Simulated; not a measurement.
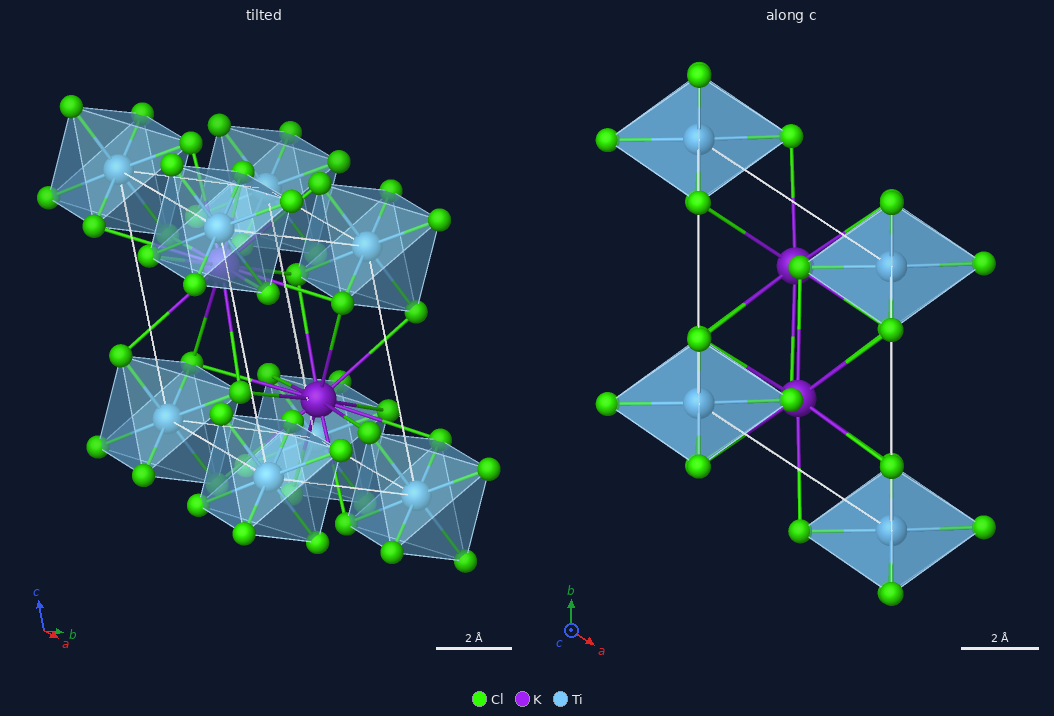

A polyhedral rendering, viewed slightly off an axis and along the c axis. The lines enclose the unit cell; boundary atoms appear with their images. Some neighbours outside the box are added.

K₂TiCl₆, a = 6.85 Å, b = 6.86 Å, c = 6.97 Å, α = 90.38°, β = 118.88°, γ = 118.66°.

All computed values are from DFT, PAW plane waves, PBEsol+U. Settings: plane waves up to 420 eV, k-points about 0.37 Å⁻¹ apart, tetrahedron occupations, U_eff = 4.86 eV on Ti d, no spin polarisation.

### Is it conducting or gapped at this level?

A semiconductor at this level, with a gap of 2.52 eV on the k-mesh (the true edges may lie between mesh points, so the gap can be somewhat smaller).

The geometry is that of a known structure type with the cell strained and the atoms shaken on purpose, without relaxation. An electronic-structure calculation with the program was run on it.

Time and hardware: the run behind this (9 atoms in its input) took 23 s (wall time) on one thread (processor not recorded). The program was a development build.
